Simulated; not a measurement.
**Run report: CsI, GW calculation**

The run: GW calculation of CsI (Pm-3m, 2 atoms in the cell). Method and program: DFT, LDA, plane waves, PAW, no spin polarisation.

The structure was built on a prototype by a generator. Some settings of this run were made unusual or wrong on purpose. The geometry comes from this level: r2SCAN. Figures and captions count atoms from 1; the log counts them from 0 in places.

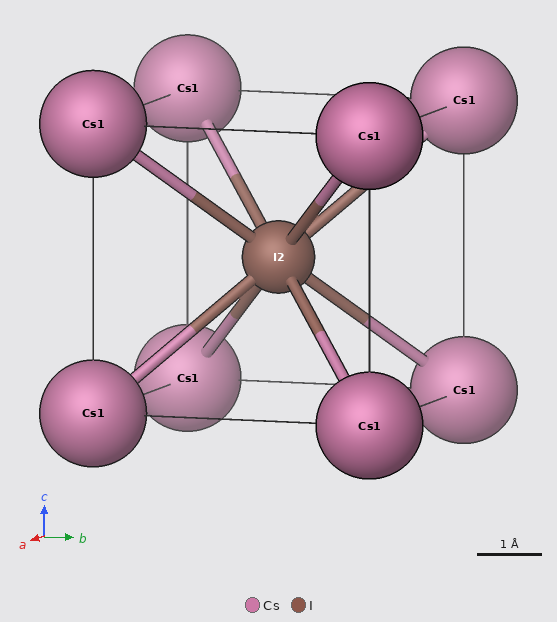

*The input geometry (ball-and-stick view of the cell of the calculation, seen slightly off an axis; atoms are numbered from 1 in the order of the input).*

Near neighbours in the crystal (not all of them lie inside the picture): Cs has 8 I at 3.99 Å; I has 8 Cs at 3.99 Å.

## Input
```yaml
crystal:
  lattice:
    - [4.6081404514, 0.0, 0.0]
    - [0.0, 4.6081404514, 0.0]
    - [0.0, 0.0, 4.6081404514]
  atoms:
    - { symbol: Cs, position: [0.0, 0.0, 0.0] }
    - { symbol: I, position: [0.5, 0.5, 0.5] }
kpoints:
  mp_grid: { grid: [2, 2, 2] }
hamiltonian:
  xc: lda
scf:
  occupations: { method: fixed }
gw:
  n_empty_bands: 30
  ecut_chi: 10
  qp_bands: [v1, c1]
  qp_kpoints: band_edges
  screening: { model: contour_deformation }
```

Launch command:
```bash
dft run input.yaml --threads 4 --pin off --max-ram 3686MiB --backend cpu --events-out ev --progress --plain --runs-dir out
```

## Log
```
Engine: dft, x86_64-unknown-linux-gnu
Pseudopotentials: kind: paw
Pseudopotential: Cs, paw, valence charge 9, recommended cutoff 420 eV (normal), Cs.paw
Pseudopotential: I, paw, valence charge 17, recommended cutoff 420 eV (normal), I.paw
Functional definition: SPW92
  exchange = slater_x
  correlation = pw_c
Crystal: 2 atoms, lattice volume = 97.854 Å³
Basis set: ecut = 420 eV, 1935 PW (Γ)
Bands: 17, of which v1, the nominal top of the filled ones, is band 13 counted from 1 (12 counted from 0)
Symmetry: 48 space group operations
Space group: Pm-3m (ITA 221), of the structure as read, at distance tolerance 4.6e-5 Å
k-points: 4 of 8
Non-local potential: Cs, projectors of the file, l = 0: 3, l = 1: 2, l = 2: 2, l = 3: 2
Non-local potential: I, projectors of the file, l = 0: 2, l = 1: 2, l = 2: 2, l = 3: 2
PAW form: soft (Blöchl's): semilocal exchange-correlation on the pseudo side does not see the compensation charge
PAW frozen core: Cs, regenerated for the run's functional, and the local potential with it (the file was generated under x = pbe(κ = 0.804, μ = 0.2195149727645171), c = pbe(β = 0.06672455060314922))
PAW frozen core: I, regenerated for the run's functional, and the local potential with it (the file was generated under x = pbe(κ = 0.804, μ = 0.2195149727645171), c = pbe(β = 0.06672455060314922))
PAW one-centre angular grid: Cs, 194 points (default); XC on 64 Gauss nodes
PAW one-centre angular grid: I, 590 points (default); XC on 64 Gauss nodes
Initial density: superposition of atomic densities (neutral atoms: chi_scale 0, normalization atom), corrected by the library's trained network
Initial wavefunctions: pseudopotential atomic-orbital guess
Functional: x = slater, c = lda
SCF iter   1: F=—  HF=-12863.610369 eV  |F-HF|=—  |Δ(HF+E_count)|=         —  Δρ=3.57e-3  dr2=8.80e-3  ethr=1.77e-3  ⟨swp⟩=5.2  Hψ=310  notcnv=0  defer=6
preconditioner: auto → Resta (q_TF=auto, 2.188 Å⁻¹)  ε∞=2.8  [insulator: Δε(μ)=3.415 eV  Ē_g=10.546 eV  n_scr=18 (ndim 8)  ℏωp=14.0 eV  f_vac=0.030  ε∞_Penn≈2.8]
SCF iter   2: F=—  HF=-12863.607598 eV  |F-HF|=—  |Δ(HF+E_count)|=   2.77e-3  Δρ=1.74e-3  dr2=1.60e-3  ethr=3.38e-5  ⟨swp⟩=2.5  Hψ=136  notcnv=0  defer=7
SCF iter   3: F=—  HF=-12863.607125 eV  |F-HF|=—  |Δ(HF+E_count)|=   4.72e-4  Δρ=2.54e-4  dr2=6.08e-5  ethr=6.14e-6  ⟨swp⟩=2.8  Hψ=130  notcnv=0  defer=6
SCF iter   4: F=—  HF=-12863.607111 eV  |F-HF|=—  |Δ(HF+E_count)|=   1.46e-5  Δρ=9.00e-5  dr2=9.10e-6  ethr=2.34e-7  ⟨swp⟩=2.0  Hψ=120  notcnv=0  defer=6
SCF iter   5: F=—  HF=-12863.607112 eV  |F-HF|=—  |Δ(HF+E_count)|=   1.56e-6  Δρ=1.83e-5  dr2=2.71e-7  ethr=3.50e-8  ⟨swp⟩=3.0  Hψ=124  notcnv=0  defer=6
SCF iter   6: F=-12863.607112 eV  HF=-12863.607112 eV  |F-HF|=7.20e-10  |Δ(HF+E_count)|=   3.05e-8  Δρ=2.68e-6  dr2=8.54e-9  ethr=3.85e-10  ⟨swp⟩=7.2  Hψ=320  notcnv=0
SCF 1 converged in 6 iterations: F = -12863.607112 eV  dr2 = 8.54e-9
  greatest PAW one-centre occupation: 1.000 electrons in one spin orbital (limit 2), on the I atom at site 1 (counted from 0), in its partial waves of l = 2
```

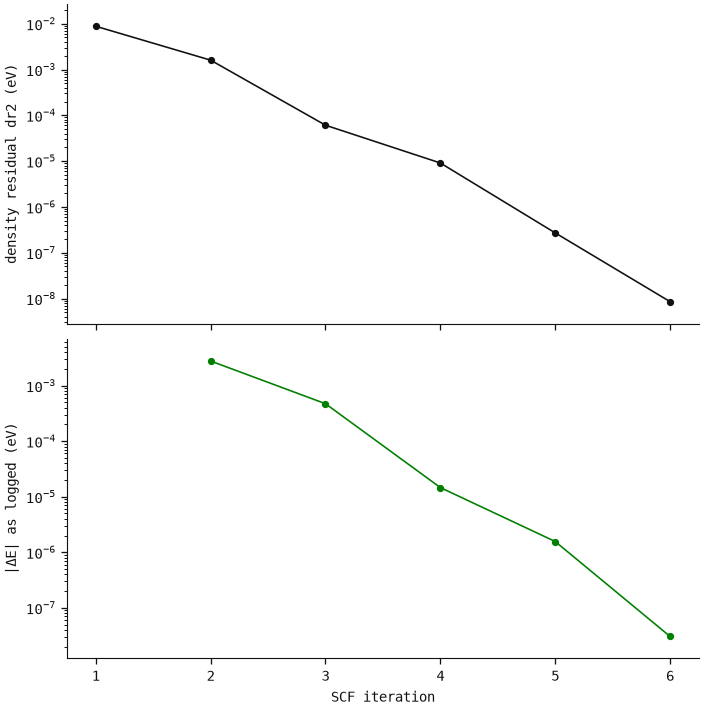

*Convergence of the self-consistent field: density residual dr2 and size of the energy change against the SCF iteration.*

The residual falls at every step.

```
NSCF: frozen V_eff on 4 k-points
G₀W₀ screening: q 1/4
G₀W₀ screening: q 2/4
G₀W₀ screening: q 3/4
G₀W₀ screening: q 4/4
G₀W₀ self-energy: k 1/4
G₀W₀ self-energy: k 2/4
G₀W₀ self-energy: k 3/4
G₀W₀ self-energy: k 4/4
SCF converged after 6 iterations
Free energy (F): -12863.607112 eV
Harris-Foulkes:  -12863.607112 eV  (|F-HF|=7.20e-10)
Internal energy: -12863.607112 eV  (E = F + TS)
E sigma→0 (E₀):  -12863.607112 eV
Fermi energy:    3.569993 eV
--- Per-component energies (eV) ---
  E_band       = -444.878587
  E_kinetic    = 332.921246
  E_local      = -2489.460114  (includes V_loc(G=0)·N_el)
  E_nonlocal   = -52.427125
  E_hartree    = 1232.259176
  E_xc         = -300.494982
  E_vxc        = -255.827518  (∫ρ·V_xc dr)
  E_paw        = -9563.830395  (= ΣΔE_a)
  E_vpaw       = -444.605447  (= ΣTr[D̂ρ^β])
  E_aug_tail   = 0.000050  (compensation charges beyond the density's cutoff)
  E_ewald      = -2023.626738
  E_core_change = 1.051771  (= ΣΔE_core)
  E_smearing   = -0.000000  (= −TS)
  E_closure    = 0.000000  (closes the sum)
  Σ components = -12863.607112   (vs F -12863.607112, Δ=0.00e0)
--- Band table (eV) ---
  k-point 0: bands = ["-39.1853", "-39.1853", "-39.1853", "-39.1848", "-39.1848", "-17.0146", "-7.1237", "-3.6423", "-3.6423", "-3.6423", "3.4729", "3.4729", "3.4729", "6.9207", "7.4866", "7.4866", "11.1033"]
  k-point 1: bands = ["-39.1854", "-39.1854", "-39.1853", "-39.1848", "-39.1846", "-16.9923", "-7.1336", "-3.7864", "-3.5830", "-3.5830", "1.9850", "3.3305", "3.3305", "8.4469", "9.6067", "9.8643", "10.0929"]
  k-point 2: bands = ["-39.1854", "-39.1854", "-39.1854", "-39.1847", "-39.1845", "-16.9721", "-6.9622", "-3.9933", "-3.9933", "-3.5453", "2.6986", "2.6986", "3.5700", "7.4629", "8.1937", "9.4378", "9.4378"]
  k-point 3: bands = ["-39.1854", "-39.1854", "-39.1854", "-39.1845", "-39.1845", "-16.9530", "-6.8651", "-3.8896", "-3.8896", "-3.8896", "2.2722", "2.2722", "2.2722", "10.3540", "10.3540", "10.3540", "11.1001"]
--- G₀W₀: contour deformation, 5 samples at zero and on the imaginary axis and 1 off it, 8 q-points, 30 empty bands' worth ---
  eigenvalues of the whole cell's RPA ε∞ on this k-mesh (on a slab, of 1 + 4πα/V) = 4.7895, 4.7895, 4.7895; static W/v taken at q = 0 is 0.208790
  bands read: the sum over 43 bands ends inside a degenerate multiplet in 4 slots, whose members it reads at an even weight; the widest, k=0: bands 42 to 44 (counted from 1) at 2/3 each
  gw.qp_kpoints: band_edges: 4 of 4 stored k-points solved, in 1 pass; an edge of the gap read off the rows below is read off those points alone
    ik  band        ε_KS         Σx   Σc(E_QP)       V_xc       Z   E_QP_lin       E_QP  E_QP is
     0    13      3.4729   -17.5065     2.6359   -14.4112  0.8102     3.0100     3.0135  root
     0    14      6.9207    -4.6870    -3.3678    -9.2669  0.8225     8.1572     8.1327  root
     1    13      3.3305   -17.0660     2.6498   -13.9489  0.8076     2.8596     2.8632  root
     1    14      8.4469    -3.5748    -3.5675    -8.2992  0.8127     9.6304     9.6038  root
     2    13      3.5700   -17.5454     2.6625   -14.4360  0.8105     3.1198     3.1231  root
     2    14      7.4629    -3.7935    -3.3039    -8.1637  0.8210     8.5479     8.5292  root
     3    13      2.2722   -15.6612     2.6272   -12.4075  0.7979     1.6385     1.6457  root
     3    14     10.3540    -4.7560    -3.4285    -9.3656  0.8141    11.5623    11.5350  root
```

## What the run reported

```json
{"quantity": "outcome", "value": "converged"}
{"quantity": "space group (tolerance 0.01 Å)", "value": "Pm-3m (221)"}
{"quantity": "electrons treated", "value": "26"}
{"quantity": "free energy", "value": "−12863.6071 eV"}
{"quantity": "Fermi energy", "value": "3.570 eV"}
{"quantity": "gap on the k-point mesh", "value": "3.35 eV"}
{"quantity": "quasiparticle gap on the mesh", "value": "5.01 eV"}
{"quantity": "hardware", "value": "4 threads of an x86-64 CPU, shared host"}
{"quantity": "wall time", "value": "2.6 s (CPU time 6.3 s)"}
{"quantity": "peak memory", "value": "0.35 GiB"}
```

## What went wrong

Some settings of this run were drawn to be unusual or wrong. It converged; results that depend on the unusual settings are not reference values. The GW levels are not extrapolated in basis or mesh.
